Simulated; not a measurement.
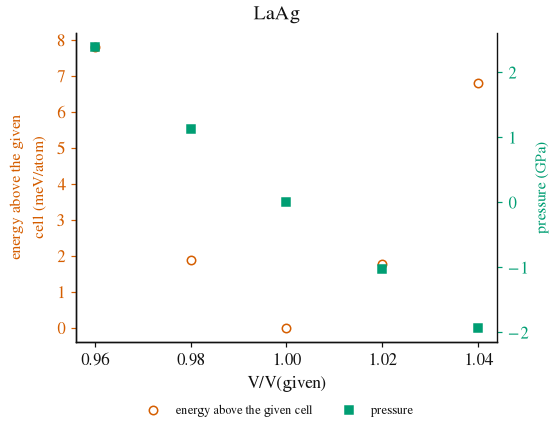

Energy above the given cell and pressure against V/V(given) for LaAg, space group Pm-3m (No. 221) (cell built by us, not taken from a database).

V(given) is 27.21 Å³/atom.

The energy above the given cell is 7.79 meV/atom at V/V(given) 0.96 and 6.79 meV/atom at 1.04; the lowest computed point is at V/V(given) 1.00 (0.00 meV/atom). The pressure falls from 2.38 GPa at V/V(given) 0.96 to −1.93 GPa at 1.04, and changes sign near 1.00. The bulk modulus is 53.4 GPa. The bulk modulus pressure slope is 4.29. The gap on the k mesh is 0 eV.

How it was computed, with an electronic-structure code: plane-wave density functional theory, PAW datasets, Gaussian smearing 0.05 eV: equation of state, the given zero-pressure cell scaled in volume with shape and atoms relaxed (as far as symmetry leaves them free). Level: revPBE with D4, no spin polarisation. The state reached is without moments.

exact exchange fraction 0; fraction rule fixed; exchange screening 0 1/Å; wave cutoff 420 eV; k mesh 8×8×8.

Cell as given: a = 3.790 Å, b = 3.790 Å, c = 3.790 Å, α = 90.00°, β = 90.00°, γ = 90.00°; 2 atoms.

Note: no spin-orbit coupling, which matters for these elements.

One of the inputs:
```
crystal:
  lattice:
    - [3.7896912003, 0.0, 0.0]
    - [0.0, 3.7896912003, 0.0]
    - [0.0, 0.0, 3.7896912003]
  atoms:
    - { symbol: La, position: [0.0, 0.0, 0.0] }
    - { symbol: Ag, position: [0.5, 0.5, 0.5] }
basis:
  ecutwfc: 420
  ecutrho_ratio: 4
kpoints:
  mp_grid: { grid: [8, 8, 8] }
hamiltonian:
  xc: revpbe
  dispersion: d4
scf:
  occupations: { method: gaussian, width: 0.05 }
output:
  forces: true
  stress: true
  eigenvalues: true
```

Run as:
```bash
dft run input.yaml --threads 4 --pin off --max-ram 6144MiB --backend cpu --events-out ev --progress --plain --runs-dir out
```

Time and hardware: 5 of the runs behind this (inputs of 2 atoms) needed 0.8 to 0.83 s of wall time each (median 0.81 s), on 4 threads of Arm Neoverse V1. The hosts were shared with other jobs. The program was a development build.
